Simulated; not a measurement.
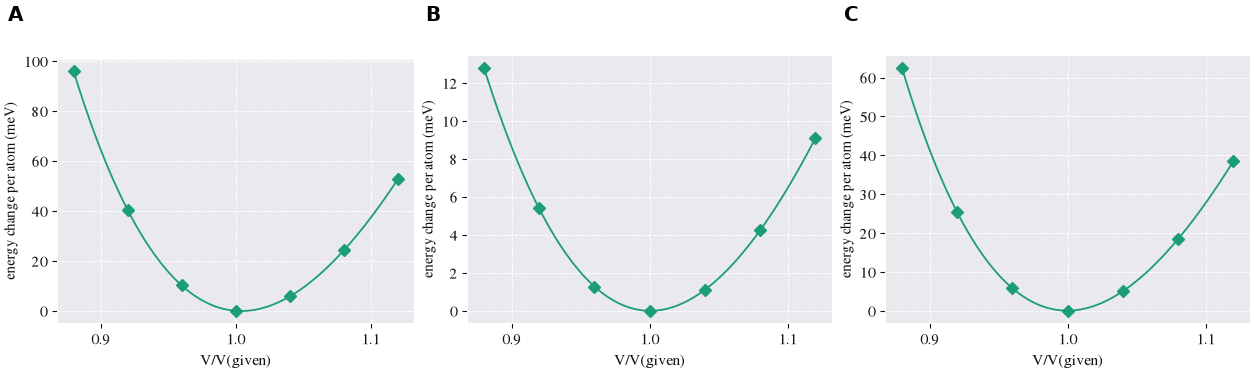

Each panel shows the energy change per atom against V/V(given) for one of these solids: Cs, Fm-3m (No. 225), 96.2 Å³/atom; In, Fd-3m (No. 227), 33.8 Å³/atom; Sn, Pm-3m (No. 221), 27.0 Å³/atom.

How it was computed, with an electronic-structure code: plane-wave DFT, scalar-relativistic PAW made under PBE with cores redone for the functional, no dispersion; the given relaxed cell is scaled uniformly, energy at zero smearing counts from the unscaled cell, pressure at the given Fermi-Dirac smearing is positive in compression. Level: LDA, no spin polarisation.

Which panel belongs to which solid?

A is Sn (energy change per atom from 0.00 meV to 96.06 meV, V0 27.15 Å³/atom, B0 57.6 GPa); B is Cs (energy change per atom from 0.00 meV to 12.81 meV, V0 96.21 Å³/atom, B0 2.48 GPa); C is In (energy change per atom from 0.00 meV to 62.56 meV, V0 33.75 Å³/atom, B0 31.9 GPa).

Run times: 21 timed runs behind this needed 0.85 to 1.9 s of wall time each (median 1.1 s), on 2 threads of Arm Neoverse V2 (where recorded). Some hosts were shared, so the times are rough. The program was a development build.
